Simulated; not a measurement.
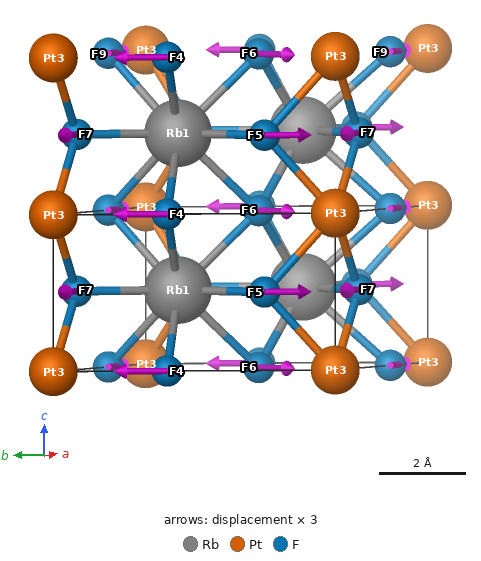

A relaxation of solid Rb2PtF6 (built on the Ba2SrI6-189 type type). The starting structure is drawn; purple arrows show the displacements (the part carried along by the change of the cell is left out), 3 times their true length.

The picture is a ball-and-stick view of the cell of the calculation, repeated 1 × 1 × 2 with one cell outlined, seen from a free direction.

Computed with an electronic-structure code, DFT, PBEsol, plane waves, PAW. Set-up: plane-wave cutoff 420 eV; k-point mesh 6 × 6 × 6; occupations fermi dirac; smearing width 0.03 eV; no spin polarisation; cell and atoms relaxed; force threshold 0.01 eV/Å; at most 120 steps.

Which element moves most?

Fluorine: up to 0.43 Å, against 0.00 Å for rubidium.

What happened in the run?

The largest moves relative to the cell, 0.43 Å, are those of F atoms. Rb and Pt stay in place. The drawn cell changes as follows: a = b 6.742 → 6.814 Å (+1.1 %), c 3.680 → 3.404 Å (−7.5 %); the volume changes by −5.5 %. Near-neighbour distances that change, for instance: F–Pt 2.725 → 2.321 Å, F–Pt 2.500 → 2.161 Å, F–Rb 2.571 → 2.859 Å, Rb–Rb 3.680 → 3.404 Å. Bond angles that change, for instance: Rb–F–Rb 152.9° → 134.7°, Rb–F–Rb 98.4° → 86.9°, Rb–F–Rb 83.8° → 74.3°. The space group stays P-62m (No. 189). The energy falls by 376 meV per atom in 9 accepted moves (11 points after the start). Largest force component: 2.6 eV/Å at the start, 0.00063 eV/Å at the end. Pressure: −5.79 GPa at the start and −0.01 GPa at the end. At 2 points the geometry stayed and the basis and grid were re-selected for the new cell (energy shift of 1.0 meV per atom at most each time). The run took 69 s on 4 threads of Arm Neoverse V1 (shared host), peak memory 0.53 GiB.
